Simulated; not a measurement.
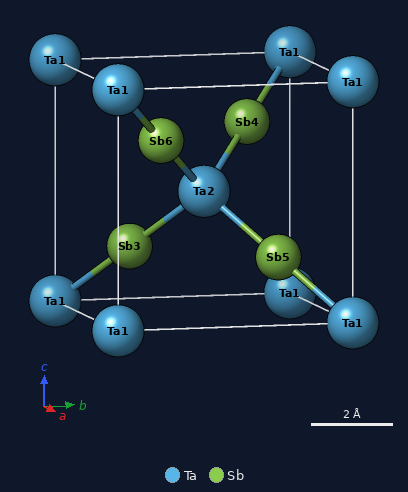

*The structure as given in the input (ball-and-stick view of the cell of the calculation, seen slightly off an axis; atoms are numbered from 1 in the order of the input).*

Near neighbours in the crystal (not all of them lie inside the picture): Ta has 4 Sb at 2.62 Å; Sb has 2 Ta at 2.62 Å.

Geometry relaxation of TaSb2 (part 1 of 2)

System: TaSb2 (Pn-3m, 6 atoms in the cell).
Method: DFT, PBE, plane waves, PAW, Ueff = 2 eV on Ta d, no spin polarisation.

The structure was made by swapping elements on the sites of another compound; it need not be a known phase. Figures and captions count atoms from 1; the log counts them from 0 in places.

Output:
```
Ta: projections on atomic orbitals take those of the free atom [Kr 4d10 4f14] 5s2 5p6 5d3 6s2, of charge +0.00 (hamiltonian.pseudopotentials.projection_atoms); the dataset's partial waves leave at most 6.0e-5 of an orbital's norm unspanned inside its sphere
Sb: projections on atomic orbitals take those of the free atom [Kr] 4d10 5s2 5p3, of charge +0.00 (hamiltonian.pseudopotentials.projection_atoms); the dataset's partial waves leave at most 3.6e-6 of an orbital's norm unspanned inside its sphere
Engine: dft, aarch64-unknown-linux-gnu
Pseudopotentials: kind: paw
Pseudopotential: Ta, paw, valence charge 13, recommended cutoff 420 eV (normal), Ta.paw
Pseudopotential: Sb, paw, valence charge 15, recommended cutoff 420 eV (normal), Sb.paw
Functional definition: PBE
  parameter kappa = 0.804
  parameter beta = 0.06672455060314922
  exchange = pbe_x(kappa = kappa, mu = beta*pi^2/3)
  correlation = pbe_c(beta = beta)
Crystal: 6 atoms, lattice volume = 221.992 Å³
Basis set: ecut = 420 eV, 4385 PW (Γ), exchange–correlation on 90×90×90 points (8 copies of the dense FFT grid, shifted against one another)
Bands: 52, of which v1, the nominal top of the filled ones, is band 43 counted from 1 (42 counted from 0)
Symmetry: 48 space group operations
Space group: Pn-3m (ITA 224), of the structure as read, at distance tolerance 6.1e-5 Å
k-points: 20 of 216
Non-local potential: Ta, projectors of the file, l = 0: 3, l = 1: 2, l = 2: 2, l = 3: 1
Non-local potential: Sb, projectors of the file, l = 0: 2, l = 1: 2, l = 2: 2, l = 3: 2
PAW form: soft (Blöchl's): semilocal exchange-correlation on the pseudo side does not see the compensation charge
PAW one-centre angular grid: Ta, 590 points (default); XC on 64 Gauss nodes
PAW one-centre angular grid: Sb, 590 points (default); XC on 64 Gauss nodes
Initial density: superposition of atomic densities (chi_scale 0.1, normalization cell, long waves of neutral atoms under a Hubbard term (reshape's long-wave potential 0.00 eV rms, cloud 3.09 Å wide))
Initial wavefunctions: pseudopotential atomic-orbital guess
Functional: x = pbe(κ = 0.804, μ = 0.2195149727645171), c = pbe(β = 0.06672455060314922)
SCF iter   1: F=—  HF=-45794.410344 eV  |F-HF|=—  |Δ(HF+E_count)|=         —  Δρ=5.00e-2  dr2=1.51e1  ethr=3.10e-3  ⟨swp⟩=6.6  Hψ=4113  notcnv=0
preconditioner: auto → Kerker (q_TF=auto, 2.329 Å⁻¹)  [metal: Δε(μ)=0.033 eV  Ē_g=5.377 eV  σ=0.100 eV  W_gap=0.18  n_scr=56 (ndim 8)  ℏωp=13.7 eV  f_vac=0.000  D(μ)=8.91/eV (n_scr^D=80)]
SCF iter   2: F=—  HF=-45792.702994 eV  |F-HF|=—  |Δ(HF+E_count)|=    1.71e0  Δρ=1.99e-2  dr2=1.03e0  ethr=3.10e-3  ⟨swp⟩=3.0  Hψ=1723  notcnv=0  defer=50
SCF iter   3: F=—  HF=-45792.475150 eV  |F-HF|=—  |Δ(HF+E_count)|=   2.28e-1  Δρ=1.11e-2  dr2=3.55e-1  ethr=1.20e-3  ⟨swp⟩=2.0  Hψ=1100  notcnv=0  defer=50
SCF iter   4: F=—  HF=-45792.387559 eV  |F-HF|=—  |Δ(HF+E_count)|=   8.76e-2  Δρ=2.29e-3  dr2=2.20e-2  ethr=4.12e-4  ⟨swp⟩=2.0  Hψ=1420  notcnv=0  defer=50
SCF iter   5: F=—  HF=-45792.389201 eV  |F-HF|=—  |Δ(HF+E_count)|=   1.64e-3  Δρ=6.67e-4  dr2=3.05e-3  ethr=2.56e-5  ⟨swp⟩=2.0  Hψ=1332  notcnv=0  defer=50
SCF iter   6: F=—  HF=-45792.389612 eV  |F-HF|=—  |Δ(HF+E_count)|=   4.11e-4  Δρ=2.27e-4  dr2=3.08e-4  ethr=3.54e-6  ⟨swp⟩=2.0  Hψ=1279  notcnv=0  defer=50
SCF iter   7: F=—  HF=-45792.389644 eV  |F-HF|=—  |Δ(HF+E_count)|=   3.27e-5  Δρ=5.89e-5  dr2=1.16e-5  ethr=3.59e-7  ⟨swp⟩=2.0  Hψ=1248  notcnv=0  defer=50
SCF iter   8: F=—  HF=-45792.389595 eV  |F-HF|=—  |Δ(HF+E_count)|=   4.98e-5  Δρ=1.91e-5  dr2=1.32e-6  ethr=1.35e-8  ⟨swp⟩=2.4  Hψ=1694  notcnv=0  defer=50
SCF iter   9: F=-45792.389595 eV  HF=-45792.389595 eV  |F-HF|=5.63e-8  |Δ(HF+E_count)|=   7.47e-7  Δρ=5.12e-6  dr2=6.58e-8  ethr=1.16e-10  ⟨swp⟩=11.8  Hψ=4468  notcnv=0
SCF 1 converged in 9 iterations: F = -45792.389595 eV  dr2 = 6.58e-8
  greatest PAW one-centre occupation: 0.999 electrons in one spin orbital (limit 2), on the Ta atom at site 1 (counted from 0), in its partial waves of l = 0
relax step   1: F+E_penalty+E_count = -45792.38959550 eV  Δ(F+E_penalty+E_count) = +0.000e0 eV  max|allowed force component| = 8.674e-19 eV/Å  Δτ_max = 0.0000 Å  P = +0.675 GPa  Ω = 221.992 Å³  (9 SCF iters, dr2 threshold 1.00e-7 eV, accepted)
Crystal: 6 atoms, lattice volume = 228.142 Å³
Basis set: ecut = 420 eV, 4457 PW (Γ), exchange–correlation on 90×90×90 points (8 copies of the dense FFT grid, shifted against one another)
Initial density: handed on by an earlier stage of this run
Initial wavefunctions: those handed on with the density
iter 1 solved again at ethr=1.00e-4 eV; its pass at ethr=3.10e-3 eV (dr2=8.63e-2 eV) is discarded
SCF iter   1: F=—  HF=-45792.397035 eV  |F-HF|=—  |Δ(HF+E_count)|=         —  Δρ=3.39e-3  dr2=8.63e-2  ethr=1.00e-4  ⟨swp⟩=1.0  Hψ=5155  notcnv=0
preconditioner: auto → Kerker (q_TF=auto, 2.319 Å⁻¹)  [metal: Δε(μ)=0.037 eV  Ē_g=5.424 eV  σ=0.100 eV  W_gap=0.20  n_scr=56 (ndim 8)  ℏωp=13.5 eV  f_vac=0.005  D(μ)=10.10/eV (n_scr^D=80)]
SCF iter   2: F=—  HF=-45792.385254 eV  |F-HF|=—  |Δ(HF+E_count)|=   1.18e-2  Δρ=8.35e-4  dr2=3.55e-3  ethr=1.00e-4  ⟨swp⟩=2.0  Hψ=1173  notcnv=0
SCF iter   3: F=—  HF=-45792.384749 eV  |F-HF|=—  |Δ(HF+E_count)|=   5.05e-4  Δρ=5.23e-4  dr2=1.01e-3  ethr=4.13e-6  ⟨swp⟩=2.0  Hψ=1153  notcnv=0
SCF iter   4: F=—  HF=-45792.384652 eV  |F-HF|=—  |Δ(HF+E_count)|=   9.71e-5  Δρ=1.28e-4  dr2=7.08e-5  ethr=1.17e-6  ⟨swp⟩=2.0  Hψ=1323  notcnv=0
SCF iter   5: F=—  HF=-45792.384614 eV  |F-HF|=—  |Δ(HF+E_count)|=   3.86e-5  Δρ=5.17e-5  dr2=1.56e-5  ethr=8.23e-8  ⟨swp⟩=2.0  Hψ=1347  notcnv=0
SCF iter   6: F=—  HF=-45792.384618 eV  |F-HF|=—  |Δ(HF+E_count)|=   4.17e-6  Δρ=1.47e-5  dr2=6.83e-7  ethr=1.81e-8  ⟨swp⟩=2.0  Hψ=1300  notcnv=0
SCF iter   7: F=-45792.384619 eV  HF=-45792.384619 eV  |F-HF|=6.34e-9  |Δ(HF+E_count)|=   6.32e-7  Δρ=4.24e-6  dr2=5.43e-8  ethr=6.98e-10  ⟨swp⟩=6.8  Hψ=4030  notcnv=0
SCF 2 converged in 7 iterations: F = -45792.384619 eV  dr2 = 5.43e-8
relax step   2: F+E_penalty+E_count = -45792.38461860 eV  Δ(F+E_penalty+E_count) = +4.977e-3 eV  max|allowed force component| = 1.253e-17 eV/Å  Δτ_max = 0.0000 Å  P = -0.838 GPa  Ω = 228.142 Å³  energy of the carried Pulay correction = -1.134e-3 eV  (7 SCF iters, dr2 threshold 6.00e-7 eV, rejected (line search))
Crystal: 6 atoms, lattice volume = 224.693 Å³
iter 1 solved again at ethr=3.01e-5 eV; its pass at ethr=3.10e-3 eV (dr2=2.59e-2 eV) is discarded
SCF iter   1: F=—  HF=-45792.398274 eV  |F-HF|=—  |Δ(HF+E_count)|=         —  Δρ=1.87e-3  dr2=2.56e-2  ethr=3.01e-5  ⟨swp⟩=1.1  Hψ=4547  notcnv=0
preconditioner: auto → Kerker (q_TF=auto, 2.325 Å⁻¹)  [metal: Δε(μ)=0.044 eV  Ē_g=5.442 eV  σ=0.100 eV  W_gap=0.24  n_scr=56 (ndim 8)  ℏωp=13.6 eV  f_vac=0.003  D(μ)=9.46/eV (n_scr^D=80)]
SCF iter   2: F=—  HF=-45792.394808 eV  |F-HF|=—  |Δ(HF+E_count)|=   3.47e-3  Δρ=4.60e-4  dr2=1.01e-3  ethr=2.98e-5  ⟨swp⟩=2.0  Hψ=1177  notcnv=0
SCF iter   3: F=—  HF=-45792.394659 eV  |F-HF|=—  |Δ(HF+E_count)|=   1.49e-4  Δρ=2.88e-4  dr2=2.99e-4  ethr=1.17e-6  ⟨swp⟩=2.0  Hψ=1136  notcnv=0
SCF iter   4: F=—  HF=-45792.394628 eV  |F-HF|=—  |Δ(HF+E_count)|=   3.12e-5  Δρ=7.65e-5  dr2=2.18e-5  ethr=3.48e-7  ⟨swp⟩=2.0  Hψ=1324  notcnv=0
SCF iter   5: F=—  HF=-45792.394634 eV  |F-HF|=—  |Δ(HF+E_count)|=   5.93e-6  Δρ=3.40e-5  dr2=7.54e-6  ethr=2.54e-8  ⟨swp⟩=2.0  Hψ=1342  notcnv=0
SCF iter   6: F=—  HF=-45792.394575 eV  |F-HF|=—  |Δ(HF+E_count)|=   5.88e-5  Δρ=7.89e-6  dr2=1.93e-7  ethr=8.76e-9  ⟨swp⟩=2.0  Hψ=1249  notcnv=0
SCF iter   7: F=—  HF=-45792.394575 eV  |F-HF|=—  |Δ(HF+E_count)|=   2.08e-7  Δρ=2.69e-6  dr2=2.55e-8  ethr=2.24e-10  ⟨swp⟩=2.0  Hψ=1586  notcnv=0
SCF iter   8: F=—  HF=-45792.394575 eV  |F-HF|=—  |Δ(HF+E_count)|=   8.73e-9  Δρ=6.75e-7  dr2=1.99e-9  ethr=2.97e-11  ⟨swp⟩=2.5  Hψ=1707  notcnv=0
SCF iter   9: F=-45792.394575 eV  HF=-45792.394575 eV  |F-HF|=6.55e-11  |Δ(HF+E_count)|=  7.64e-10  Δρ=1.14e-7  dr2=2.86e-11  ethr=1.00e-12  ⟨swp⟩=3.6  Hψ=3955  notcnv=0
SCF 3 converged in 9 iterations: F = -45792.394575 eV  dr2 = 2.86e-11
relax step   3: F+E_penalty+E_count = -45792.39457524 eV  Δ(F+E_penalty+E_count) = -4.980e-3 eV  max|allowed force component| = 1.503e-17 eV/Å  Δτ_max = 0.0000 Å  P = -0.017 GPa  Ω = 224.693 Å³  energy of the carried Pulay correction = -5.019e-4 eV  (9 SCF iters, accepted)
Initial wavefunctions: pseudopotential atomic-orbital guess (no wavefunctions were taken with the density)
iter 1 solved again at ethr=3.10e-7 eV; its pass at ethr=3.10e-3 eV (dr2=2.67e-4 eV) is discarded
SCF iter   1: F=—  HF=-45792.394831 eV  |F-HF|=—  |Δ(HF+E_count)|=         —  Δρ=7.32e-5  dr2=2.95e-7  ethr=3.10e-7  ⟨swp⟩=3.4  Hψ=6624  notcnv=0
preconditioner: auto → Kerker (q_TF=auto, 2.325 Å⁻¹)  [metal: Δε(μ)=0.042 eV  Ē_g=5.453 eV  σ=0.100 eV  W_gap=0.23  n_scr=56 (ndim 8)  ℏωp=13.6 eV  f_vac=0.003  D(μ)=9.62/eV (n_scr^D=80)]
SCF iter   2: F=—  HF=-45792.395002 eV  |F-HF|=—  |Δ(HF+E_count)|=   1.71e-4  Δρ=3.71e-5  dr2=7.48e-8  ethr=3.43e-10  ⟨swp⟩=2.8  Hψ=1818  notcnv=0
SCF iter   3: F=—  HF=-45792.395079 eV  |F-HF|=—  |Δ(HF+E_count)|=   7.74e-5  Δρ=5.75e-7  dr2=8.47e-10  ethr=8.70e-11  ⟨swp⟩=2.0  Hψ=1331  notcnv=0
SCF iter   4: F=—  HF=-45792.395079 eV  |F-HF|=—  |Δ(HF+E_count)|=   8.21e-9  Δρ=1.99e-7  dr2=1.57e-10  ethr=1.00e-12  ⟨swp⟩=7.0  Hψ=4280  notcnv=0
SCF iter   5: F=-45792.395079 eV  HF=-45792.395079 eV  |F-HF|=2.18e-11  |Δ(HF+E_count)|=  1.31e-10  Δρ=9.67e-8  dr2=4.08e-11  ethr=1.00e-12  ⟨swp⟩=4.0  Hψ=3130  notcnv=0
SCF 4 converged in 5 iterations: F = -45792.395079 eV  dr2 = 4.08e-11
relax step   4: F+E_penalty+E_count = -45792.39507902 eV  Δ(F+E_penalty+E_count) = -5.038e-4 eV  max|allowed force component| = 1.561e-17 eV/Å  Δτ_max = 0.0000 Å  P = -0.017 GPa  Ω = 224.693 Å³  stress off target by 1.70e-2 GPa  SCF on the basis re-selected at this cell (its energy is not comparable with the rows above)  (5 SCF iters)
```

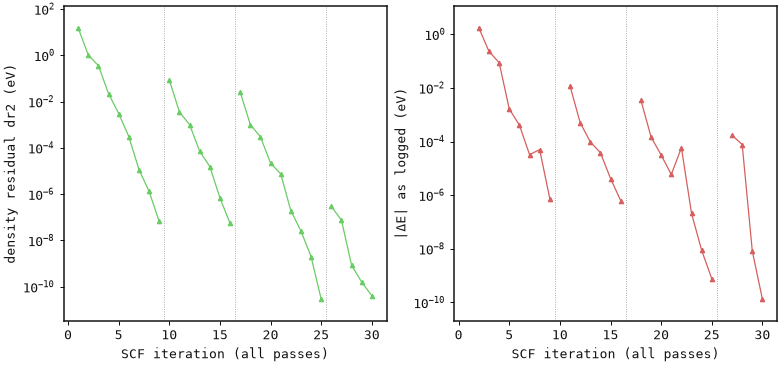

*Convergence of the self-consistent field: density residual dr2 and size of the energy change against the SCF iteration. The dotted lines part the SCF passes of the relaxation: geometry steps, rejected trials and re-solves on a re-selected basis.*

The passes take 9, 7, 9 and 5 iterations.

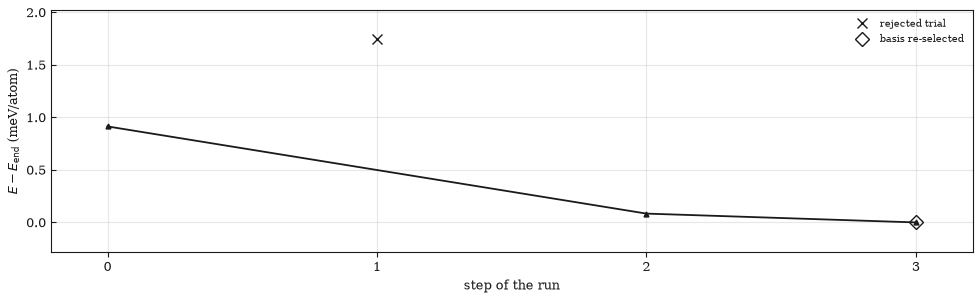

*Progress of the relaxation, step by step (the first geometry is step 0 here and step 1 in the log).*

Over 2 geometry steps the energy falls by 0.8 meV per atom. All forces vanish by symmetry, so only the cell relaxes. The pressure goes from 0.67 to −0.02 GPa. The line search rejected the trial step at point 1 (counted from 0) and went back. The atoms keep their places relative to the cell (all moves are under 0.005 Å). Cell: a = b = c 6.055 → 6.079 Å (+0.4 %). Volume +1.2 %. Among the contacts that change: Ta1–Sb3 2.622 → 2.632 Å. The space group stays Pn-3m (No. 224). A last SCF at the same geometry on a re-selected plane-wave basis shifts the energy by −0.1 meV per atom. (Atoms are counted from 1 in the order of the input.)

```
basis re-selected at this cell: Δ(F+E_penalty+E_count) = -5.038e-4 eV, ΔP = -0.000 GPa vs the last step (what re-selecting the basis moved, of the pressure what is left beyond the Pulay correction that the steps carried, after the strain that the cell walked since its last selection, with what the two solves' SCF thresholds leave and, on support functions, any second-order correction that the steps lacked; it is no measure of the basis error at this ecutwfc). This SCF's stress stands 1.70e-2 GPa from its target on what of the cell is left free (relax.cell.stress_tol is 5.00e-2 GPa) and its largest allowed force component is 1.56e-17 eV/Å (relax.f_tol is 1.00e-2 eV/Å): within both
SCF converged after 5 iterations
Free energy (F): -45792.395079 eV
Harris-Foulkes:  -45792.395079 eV  (|F-HF|=2.18e-11)
Internal energy: -45792.346967 eV  (E = F + TS)
E sigma→0 (E₀):  -45792.371023 eV
Entropy (-TS):   -0.048112 eV (-8.019 meV/atom)
Fermi energy:    6.614420 eV
```

Run time: the run behind this (6 atoms in its input) took 58 s (wall time) on one thread of Arm Neoverse V2, with a peak memory of 0.67 GiB. Command: `dft run input.yaml --threads 1 --pin off --max-ram 2560MiB --backend cpu --events-out ev --progress --plain --runs-dir out`. The host was shared, and the program was a development build.
